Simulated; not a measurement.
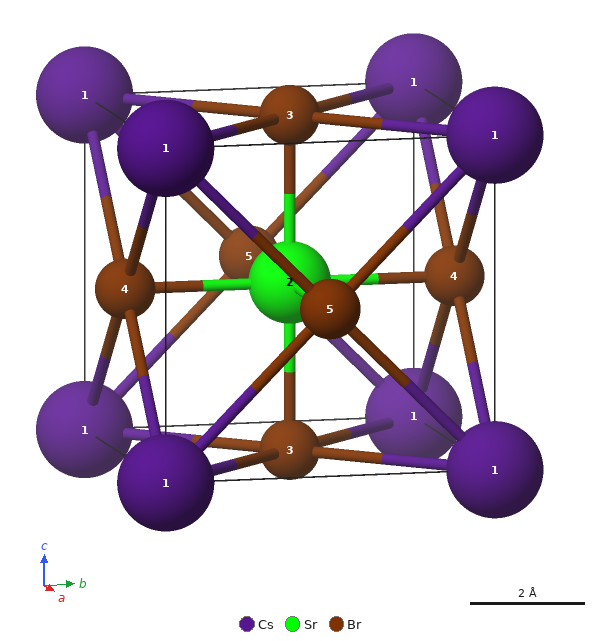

Reference structure: crystalline CsSrBr3 (built on the cubic perovskite type) at its r2SCAN-relaxed geometry. The picture is a ball-and-stick view of the cell of the calculation, seen slightly off an axis.

Theory: DFT, HSE06, plane waves, PAW. (plane-wave cutoff 420 eV; k-point mesh 4 × 4 × 4; occupations fixed; no spin polarisation)

Now this is done to it. The cell is strained by −1.1 % along c and +5.0 % across it (volume +9.0 %). The atoms and the free axis were relaxed with r2SCAN under that strain, and this is a single point on that geometry.

Q: Predict the response.

A: Some distances before and after: Br–Cs 4.217 → 4.301 to 4.428 Å, Br–Sr 2.982 → 2.948 to 3.131 Å. The space group (tolerance 0.01 Å) goes from Pm-3m (No. 221) to P4/mmm (No. 123). The energy rises by 20.6 meV per atom. The pressure goes from 0.3 to −0.9 GPa. The principal stresses (compression positive) are 0.2 GPa along c and −1.5 GPa across it. All forces vanish by symmetry.

Drawn alike, the variant:

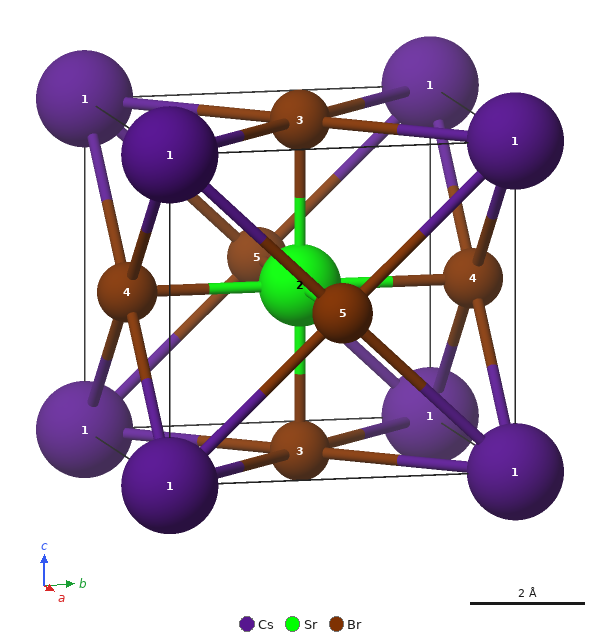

Of two timed runs behind this (HSE06 single point; inputs of 5 atoms), the shorter took 57 s of wall time and the longer 78 s, on 4 threads of Arm Neoverse V2. Launch command: `dft run input.yaml --threads 4 --pin off --max-ram 4608MiB --backend cpu --events-out ev --progress --plain --runs-dir out`. The hosts were shared, so the times are rough. The program was a development build.
